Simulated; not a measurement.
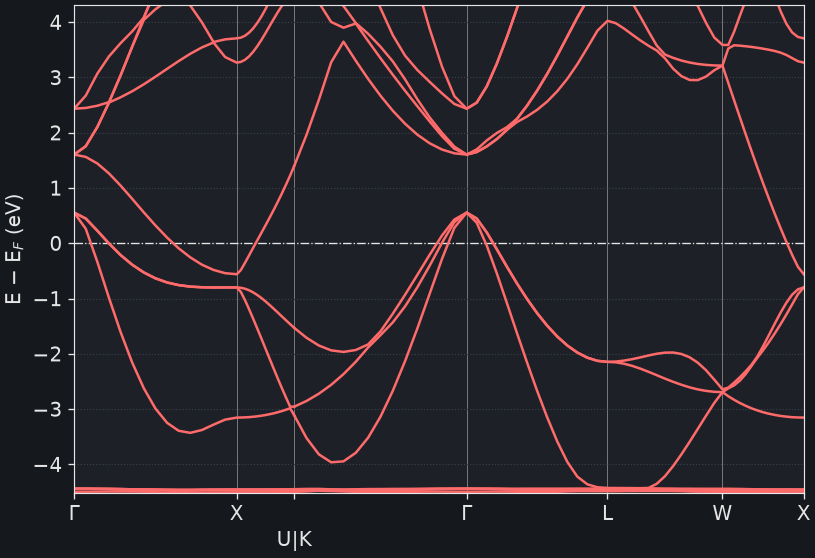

Band structure. Energies are counted from the Fermi level.

**What lattice type does the k path imply?**

A face-centred cubic lattice: the path Γ–X–U|K–Γ–L–W–X runs through the special points of its Brillouin zone.

Input of the run:

```
crystal:
  lattice:
    - [0.0, 2.7626855449, 2.7626855449]
    - [2.7626855449, 0.0, 2.7626855449]
    - [2.7626855449, 2.7626855449, 0.0]
  atoms:
    - { symbol: Lu, position: [0.0, 0.0, 0.0] }
    - { symbol: P, position: [0.5, 0.5, 0.5] }
basis:
  ecutwfc: 420
kpoints:
  mp_grid: { grid: [18, 18, 18] }
  band_path:
    path:
      - [[0.0, 0.0, 0.0], [0.5, 0.0, 0.5], [0.625, 0.25, 0.625]]
      - [[0.375, 0.375, 0.75], [0.0, 0.0, 0.0], [0.5, 0.5, 0.5], [0.5, 0.25, 0.75], [0.5, 0.0, 0.5]]
    npoints: 14
hamiltonian:
  xc: pbe
scf:
  occupations: { method: gaussian, width: 0.1 }
  n_extra_bands: 6
output:
  forces: true
  stress: true
  eigenvalues: true
  populations: true
  dos: { projected: true, de: 0.02, nscf_kmesh: { grid: [22, 22, 22] } }
  bader: true
  write_density: true
  write_potential: true
  elf: true
  volumetric_format: npy
```

Command:
```bash
dft run input.yaml --threads 1 --pin off --max-ram 2560MiB --backend cpu --events-out ev --progress --plain --runs-dir out
```

**Is there a gap at the Fermi level?**

A metal: 4 bands cross the Fermi level along this path.

**On which lines of the path do bands cross the Fermi level?**

Bands cross the Fermi level on Γ–X, X–U, K–Γ, Γ–L and W–X, and not on L–W.

**Which levels at L lie nearest to the Fermi level?**

At L the nearest levels lie 2.15 eV below and 4.03 eV above the Fermi level.

The structure is an invented one, so it need not be a known or stable phase. Spin-orbit coupling is left out, which matters for Lu.

The PBE single point behind this (2 atoms in its input) took 36 s (wall time) on one thread of Arm Neoverse V1, with a peak memory of 0.46 GiB. The host was shared with other jobs. The program was a development build.
